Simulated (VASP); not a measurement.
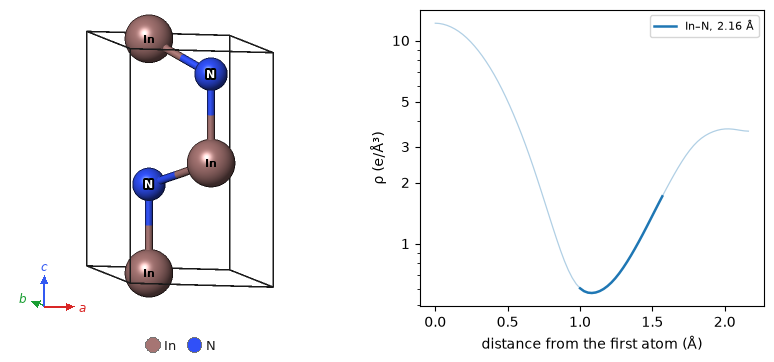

The picture shows: InN. Valence pseudo-density along straight lines between neighbouring atoms. Thin, pale parts lie inside the atomic spheres. The structure is drawn too.

Space group P6₃mc; a generated structure, not necessarily the stable one.

Theory: VASP Kohn-Sham DFT of a periodic cell, r2SCAN, VASP PAW PBE potentials, recommended (VASP).

In a PAW calculation such maps are meaningful between the atoms, not at the nuclei.

What can be read from the curves?

Answer. In–N (2.16 Å): ρ is about 0.57 e/Å³ halfway.

Cost: the VASP run behind this (4 atoms in its input) needed 6.1 min of wall time on one MPI rank of Intel Xeon Platinum 8488C (Sapphire Rapids). Launch command: `mpirun -np 1 vasp_std > vasp.out`. The host was shared, so the time is rough.
